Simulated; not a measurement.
B2Ru

Input file:

```
crystal:
  lattice:
    - [3.4146239648, 0.0, 0.0]
    - [0.0, 3.4146239648, 0.0]
    - [0.0, 0.0, 2.6755115606]
  atoms:
    - { symbol: B, position: [0.5, 0.0, 0.0] }
    - { symbol: B, position: [0.0, 0.5, 0.0] }
    - { symbol: Ru, position: [0.0, 0.0, 0.5] }
basis:
  ecutwfc: 420
kpoints:
  mp_grid: { grid: [14, 14, 18] }
hamiltonian:
  xc: pbe
scf:
  occupations: { method: gaussian, width: 0.1 }
output:
  forces: true
  stress: true
  eigenvalues: true
  write_density: true
  write_potential: true
  elf: true
  volumetric_format: npy
relax:
  adjacent_minimum: "off"
  f_tol: 0.01
  max_steps: 80
  cell: { stress_tol: 0.05 }
```

Command:

```sh
dft run input.yaml --threads 1 --pin off --max-ram 2560MiB --backend cpu --events-out ev --progress --plain --runs-dir out
```

Below, planes, directions and counts refer to the conventional cell (a = 3.40 Å, b = 3.40 Å, c = 2.68 Å, α = 90.00°, β = 90.00°, γ = 90.00°).

The fields are those of the run's last geometry, not of the input's.

Space group P4/mmm; a structure generated by program, which may or may not match a known phase; computed without spin polarisation.

Method: DFT PBE, scalar-relativistic, plane waves, PAW.

Core electrons are frozen (PAW), and the valence fields are smoothed inside the atomic spheres.

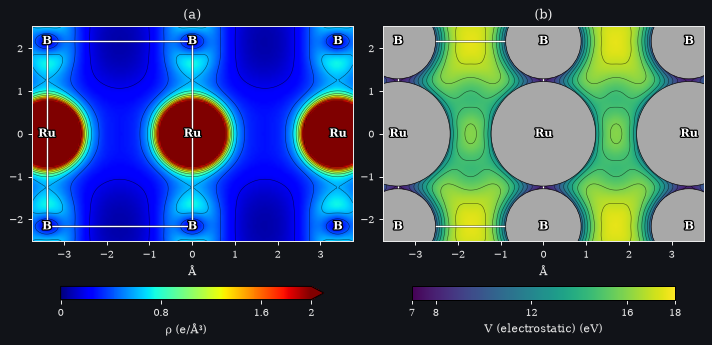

Figure 1. (a) valence pseudo-density; (b) electrostatic potential (local pseudopotential plus Hartree) felt by an electron on the (101) plane of the conventional cell. Grey discs cover the atomic cores in the potential map.

**What does the map show?**

Atoms in the plane: B and Ru.
B–Ru (2.17 Å): ρ is about 0.68 e/Å³ halfway, with its minimum of 0.6 e/Å³ about 0.9 Å from B.
Between the atoms the lowest density in this plane is 0.08 e/Å³.
Outside the cores the potential energy rises away from the atoms and is highest about 1.7 Å from the nearest atoms; its zero is arbitrary.

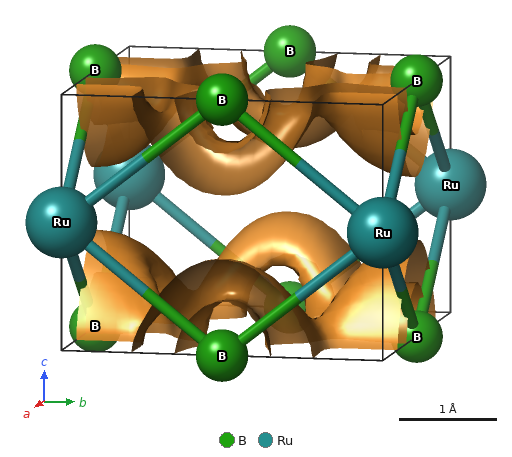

Figure 2. Isosurface of the electron localisation function at 0.55 (orange), seen slightly off an axis. Core shells and regions of very low density are left out. Sticks mark near contacts.

**Identify the bonds, lone pairs and shells in this picture.**

At this value the surface marks out sheets that run through the cell in two directions, counted in one cell of 3 atoms. Regions shared between cells count once. Along the contacts the grid gives the following. B–Ru (2.17 Å): the ELF peaks at about 0.70 in the valence shell of B, 0.7 Å from its nucleus, and is about 0.30 at the midpoint. Ru–Ru (2.68 Å): the ELF is about 0.25 at the midpoint (no shared electron pair shows on this line).

**Does the calculation give a band gap?**

It has no gap at the Fermi level at this level of theory.

Timing: the PBE cell relaxation behind this (3 atoms in its input) took 2.2 min of wall time on one thread of Intel Xeon at 2.5 GHz (Skylake/Cascade Lake), with a peak memory of 0.48 GiB. The host was shared, and the program was a development build.
